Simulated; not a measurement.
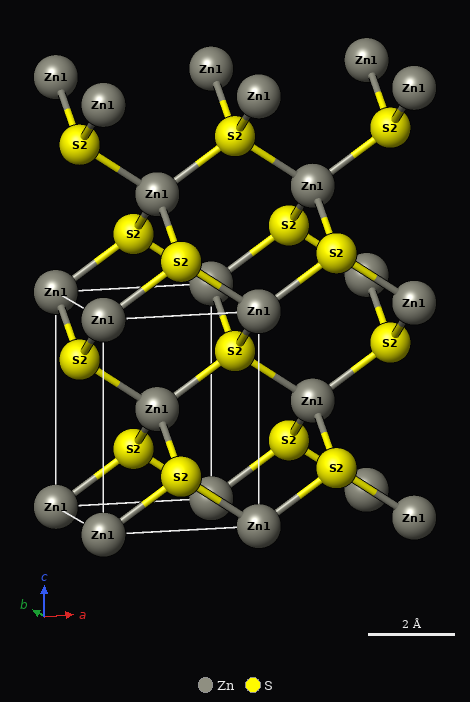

The structure as given in the input (ball-and-stick view of the cell 2 times as large as that of the calculation, set on its symmetry axes, repeated 2 × 1 × 2, seen slightly off an axis; atoms are numbered from 1 in the order of the input). Near neighbours in the crystal (not all of them lie inside the picture): Zn has 4 S at 2.30 Å; S has 4 Zn at 2.30 Å.

## ZnS: a changed input and its effect

System: ZnS (I-4m2, 2 atoms in the cell).
Method of run 1: DFT, r2SCAN, plane waves, PAW, no spin polarisation.

The structure was built on a prototype by a generator. The geometry comes from this level: r2SCAN (a point of a series of strains). Text and figures count atoms from 1; the logs count them from 0 in places.

The input, run 1:
```yaml
crystal:
  lattice:
    - [0.0, 2.6940858343, 2.6940858343]
    - [2.5601897684, 0.0, 2.6940858343]
    - [2.5601897684, 2.6940858343, 0.0]
  atoms:
    - { symbol: Zn, position: [0.0, 0.0, 0.0] }
    - { symbol: S, position: [0.25, 0.25, 0.25] }
kpoints:
  mp_grid: { grid: [8, 8, 8] }
  band_path:
    path:
      - [0.0, 0.0, 0.0]
      - [-0.5, -0.5, 0.0]
      - [-0.375, -0.375, 0.25]
      - [-0.375, 0.0, 0.375]
      - [0.0, 0.0, 0.5]
      - [-0.5, -0.25, 0.25]
    npoints: 1
hamiltonian:
  xc: r2scan
scf:
  occupations: { method: fixed }
  n_extra_bands: 4
output:
  forces: true
  stress: true
  eigenvalues: true
```

Hardware: 4 threads of an Arm (aarch64) CPU, shared host.

Output, shortened to warnings, some set-up lines, iterations and results (run 1):
```
Basis set: ecut = 500 eV, 925 PW (Γ), exchange–correlation on 120×120×120 points (64 copies of the dense FFT grid, shifted against one another)
Symmetry: 8 space group operations
k-points: 59 of 512 (time reversal used)
Initial density: superposition of atomic densities (neutral atoms: chi_scale 0, normalization atom), corrected by the library's trained network
[...]
SCF iter   1: F=—  HF=-4233.415606 eV  |F-HF|=—  |Δ(HF+E_count)|=         —  Δρ=1.59e-2  dr2=4.72e-2  dr2_τ=8.05e-3  ethr=1.77e-3  ⟨swp⟩=4.6  Hψ=4124  notcnv=0  defer=97
SCF iter   2: F=—  HF=-4233.421275 eV  |F-HF|=—  |Δ(HF+E_count)|=   5.67e-3  Δρ=5.05e-3  dr2=8.92e-3  dr2_τ=3.61e-4  ethr=2.62e-4  ⟨swp⟩=2.4  Hψ=1865  notcnv=0  defer=113
SCF iter   3: F=—  HF=-4233.415754 eV  |F-HF|=—  |Δ(HF+E_count)|=   5.52e-3  Δρ=2.96e-3  dr2=1.32e-3  dr2_τ=8.43e-6  ethr=4.96e-5  ⟨swp⟩=2.2  Hψ=1373  notcnv=0  defer=117
SCF iter   4: F=—  HF=-4233.416116 eV  |F-HF|=—  |Δ(HF+E_count)|=   3.63e-4  Δρ=3.33e-4  dr2=6.23e-5  dr2_τ=3.31e-6  ethr=7.35e-6  ⟨swp⟩=3.0  Hψ=1889  notcnv=0  defer=117
SCF iter   5: F=—  HF=-4233.416096 eV  |F-HF|=—  |Δ(HF+E_count)|=   2.02e-5  Δρ=1.54e-4  dr2=8.24e-6  dr2_τ=1.10e-7  ethr=3.46e-7  ⟨swp⟩=2.0  Hψ=910  notcnv=0  defer=3
SCF iter   6: F=-4233.416095 eV  HF=-4233.416095 eV  |F-HF|=2.75e-9  |Δ(HF+E_count)|=   1.06e-6  Δρ=9.89e-6  dr2=3.37e-8  dr2_τ=2.71e-9  ethr=5.56e-10  ⟨swp⟩=5.7  Hψ=4763  …
SCF 1 converged in 6 iterations: F = -4233.416095 eV  dr2 = 3.37e-8
NSCF: frozen V_eff on 6 k-points
SCF converged after 6 iterations
Free energy (F): -4233.416095 eV
Harris-Foulkes:  -4233.416095 eV  (|F-HF|=2.75e-9)
Internal energy: -4233.416095 eV  (E = F + TS)
E sigma→0 (E₀):  -4233.416095 eV
Fermi energy:    6.429817 eV
--- Per-component energies (eV) ---
  E_band       = 8.074885
  E_kinetic    = 238.992042
  E_local      = -2006.494402  (includes V_loc(G=0)·N_el)
  E_nonlocal   = 646.147399
  E_hartree    = 843.109791
  E_xc         = -216.625540
  E_vxc        = -149.395659  (∫ρ·V_xc dr)
  E_paw        = -2459.236726  (= ΣΔE_a)
  E_vpaw       = -414.778276  (= ΣTr[D̂ρ^β])
  E_aug_tail   = -0.000045  (compensation charges beyond the density's cutoff)
  E_vtau       = 7.383558  (kinetic-family band-sum trace: ∫τ·v_τ [+ j·A + Jᵃ·Aᵃ] dr)
  E_ewald      = -1279.016228
  E_core_change = -0.292385  (= ΣΔE_core)
  E_smearing   = -0.000000  (= −TS)
  E_closure    = -0.000000  (closes the sum)
  Σ components = -4233.416095   (vs F -4233.416095, Δ=0.00e0)
--- Forces (eV/Å), atoms counted from 1 ---
  atom   1  Zn     0.00000000    -0.00000000     0.00000000
  atom   2  S     -0.00000000     0.00000000    -0.00000000
  max |Σ_I F_I| component: 1.11e-16 eV/Å
--- Stress (GPa, compression-positive) ---
        5.691558       0.000000      -0.000000
        0.000000       3.826354       0.000000
       -0.000000       0.000000       3.826354
  P = ⅓ Tr σ = 4.4481 GPa (44.481 kbar)
```

The input of run 2 differs as follows (lines with − go, lines with + come):
```diff
-  xc: r2scan
+  xc: pbe
-  occupations: { method: fixed }
+  occupations: { method: fermi_dirac, width: 0.02 }
```

What does this change do to the results?

The total energies belong to different methods, so their difference says nothing on which is more stable or more accurate. The gap on the mesh goes from 2.82 to 2.25 eV. The pressure goes from 4.45 to 6.72 GPa. The functional changes from r2SCAN to PBE. The number of SCF iterations is the same. The default cutoff goes from 500 to 420 eV with the change. The plane waves at Γ go from 925 to 733.

Output, shortened to warnings, some set-up lines, iterations and results (run 2):
```
Basis set: ecut = 420 eV, 733 PW (Γ), exchange–correlation on 54×50×50 points (8 copies of the dense FFT grid, shifted against one another)
Symmetry: 8 space group operations
k-points: 59 of 512 (time reversal used)
Initial density: superposition of atomic densities (neutral atoms: chi_scale 0, normalization atom), corrected by the library's trained network
[...]
SCF iter   1: F=—  HF=-4222.664738 eV  |F-HF|=—  |Δ(HF+E_count)|=         —  Δρ=5.49e-4  dr2=1.12e-4  ethr=1.77e-3  ⟨swp⟩=6.1  Hψ=4792  notcnv=0
SCF iter   2: F=—  HF=-4222.664735 eV  |F-HF|=—  |Δ(HF+E_count)|=   3.58e-6  Δρ=5.55e-4  dr2=5.39e-5  ethr=6.23e-7  ⟨swp⟩=2.6  Hψ=1946  notcnv=0
SCF iter   3: F=—  HF=-4222.664757 eV  |F-HF|=—  |Δ(HF+E_count)|=   2.20e-5  Δρ=1.69e-4  dr2=7.81e-6  ethr=2.99e-7  ⟨swp⟩=2.0  Hψ=1237  notcnv=0
SCF iter   4: F=—  HF=-4222.664766 eV  |F-HF|=—  |Δ(HF+E_count)|=   9.61e-6  Δρ=5.61e-5  dr2=9.91e-7  ethr=4.34e-8  ⟨swp⟩=2.0  Hψ=1239  notcnv=0
SCF iter   5: F=—  HF=-4222.664768 eV  |F-HF|=—  |Δ(HF+E_count)|=   1.32e-6  Δρ=3.49e-5  dr2=3.25e-7  ethr=5.50e-9  ⟨swp⟩=2.0  Hψ=1298  notcnv=0
SCF iter   6: F=-4222.664768 eV  HF=-4222.664768 eV  |F-HF|=1.22e-8  |Δ(HF+E_count)|=   5.02e-7  Δρ=3.65e-6  dr2=2.34e-9  ethr=5.56e-10  ⟨swp⟩=2.6  Hψ=2905  notcnv=0
SCF 1 converged in 6 iterations: F = -4222.664768 eV  dr2 = 2.34e-9
NSCF: frozen V_eff on 6 k-points
SCF converged after 6 iterations
Free energy (F): -4222.664768 eV
Harris-Foulkes:  -4222.664768 eV  (|F-HF|=1.22e-8)
Internal energy: -4222.664768 eV  (E = F + TS)
E sigma→0 (E₀):  -4222.664768 eV
Fermi energy:    7.827026 eV
--- Per-component energies (eV) ---
  E_band       = 15.722711
  E_kinetic    = 239.990935
  E_local      = -2000.758031  (includes V_loc(G=0)·N_el)
  E_nonlocal   = 642.223651
  E_hartree    = 838.009469
  E_xc         = -235.324713
  E_vxc        = -140.788207  (∫ρ·V_xc dr)
  E_paw        = -2427.789479  (= ΣΔE_a)
  E_vpaw       = -400.964948  (= ΣTr[D̂ρ^β])
  E_aug_tail   = -0.000372  (compensation charges beyond the density's cutoff)
  E_ewald      = -1279.016228
  E_smearing   = -0.000000  (= −TS)
  E_closure    = -0.000000  (closes the sum)
  Σ components = -4222.664768   (vs F -4222.664768, Δ=0.00e0)
--- Forces (eV/Å), atoms counted from 1 ---
  atom   1  Zn     0.00000000    -0.00000000     0.00000000
  atom   2  S     -0.00000000     0.00000000    -0.00000000
  max |Σ_I F_I| component: 1.11e-16 eV/Å
--- Stress (GPa, compression-positive) ---
        7.861453       0.000000      -0.000000
        0.000000       6.153213       0.000000
       -0.000000       0.000000       6.153213
  P = ⅓ Tr σ = 6.7226 GPa (67.226 kbar)
```

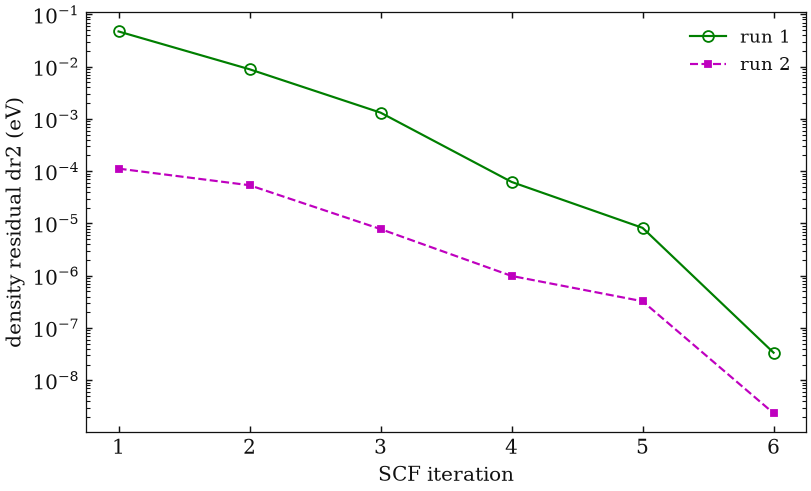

Convergence of the two runs: density residual dr2 against the SCF iteration. Run 1 takes 6 iterations in all, and run 2 takes 6.

The two runs side by side:

```csv
quantity,run 1,run 2
outcome,converged,converged
free energy per atom (eV),−2116.7080,−2111.3324
gap on the mesh (eV),2.82,2.25
pressure (GPa),4.45,6.72
largest force (eV/Å),0.000,0.000
SCF iterations,6,6
irreducible k-points,59,59
plane waves at Γ,925,733
wall time (shared host),2.6 s,1.1 s
```

For run 2: The cell is under a pressure of 6.7 GPa at this level, so it is not at its equilibrium volume.
